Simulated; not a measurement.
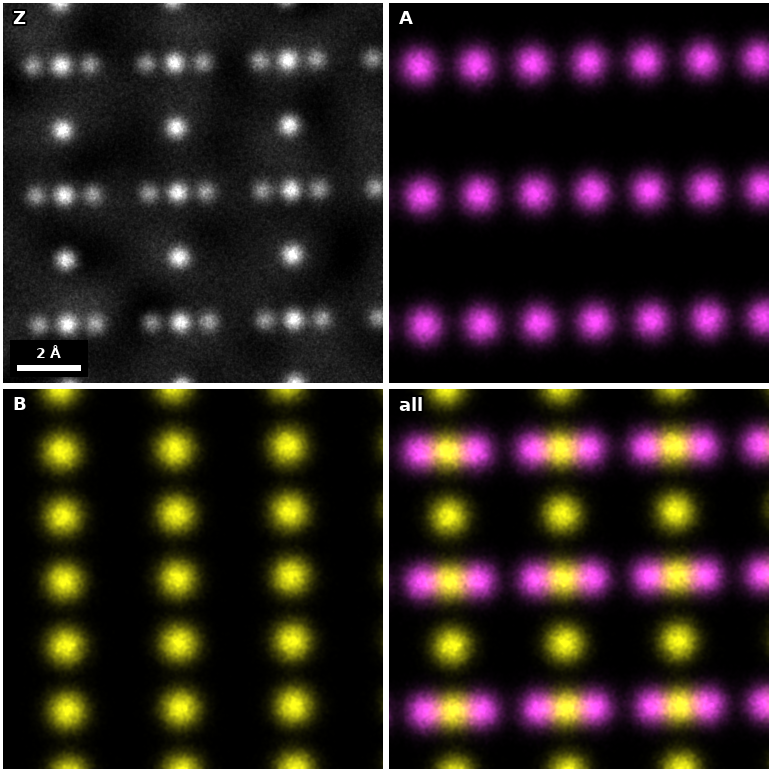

CdSe (P4_2/mmc, No. 131) along [101]. Panel Z: Simulated incoherent Z contrast: every atom adds Z^1.7 spread by a probe of 0.50 Å full width; channelling and multiple scattering are left out. The probe carries 15 % of its weight in a tail 2.5 times as wide. Shot noise and the speckle of an amorphous layer were added. The other panels are simulated element maps (the number of atoms of one element along the beam, blurred by 0.9 Å, with counting noise; each on its own scale, no channelling); the last overlays them. Atomic positions: coordinates from a relaxation with DFT PBE, scalar-relativistic, plane waves, PAW; the starting structure was generated, so it need not be a known form of this composition.

```xyz
4
Lattice="4.0943 0.0000 0.0000 0.0000 4.0943 0.0000 0.0000 0.0000 7.3563" Properties=species:S:1:pos:R:3 pbc="T T T"
Cd    0.0000    2.0471    0.0000
Cd    2.0471    0.0000    3.6782
Se    2.0471    2.0471    1.8391
Se    2.0471    2.0471    5.5172
```

**Which element does each lettered map show?**

A: Se, B: Cd. The projected cell (3.58 × 4.09 Å, 90°) holds 4 columns: 2 of Cd and 2 of Se. No column is shared by two of the mapped elements.

Run time: the PBE cell relaxation behind this (4 atoms in its input) took 8.2 min (wall time) on one thread of Arm Neoverse N1, with a peak memory of 0.68 GiB. Command: `dft run input.yaml --threads 1 --pin off --max-ram 2048MiB --backend cpu --events-out ev --progress --plain --runs-dir out`. The host was shared, and the program was a development build.
